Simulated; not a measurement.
Co (Im-3m, No. 229): the input geometry of a calculation; the starting structure was generated, so it need not be a known form of this composition.

```
Co
1.0
     2.80935    0.00000    0.00000
     0.00000    2.80935    0.00000
     0.00000    0.00000    2.80935
Co
2
Direct
  0.00000 0.00000 0.00000
  0.50000 0.50000 0.50000
```

> What will a HAADF-like image along [111] show? Simulation: incoherent imaging, intensity Z^1.6 per atom, probe width 1.30 Å, thin sample. The display is stretched by a gamma of 0.8; percentages refer to the linear signal. Shot noise was added.

The columns repeat on a hexagonal net with a repeat of 2.29 Å (plane group p6mm). All columns are alike (Co). The shortest distance between visible columns is 2.29 Å in projection. Along the beam the structure repeats every 2.43 Å (by the cell; the image doesn't show it).

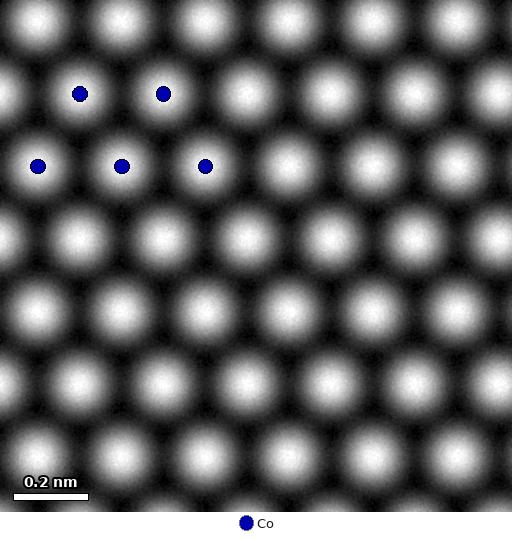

The simulated image, with the columns of the model marked in one corner.

Time and hardware: the PBE single point behind this took 12 s of wall time on 2 threads (processor not recorded). The program was a development build.
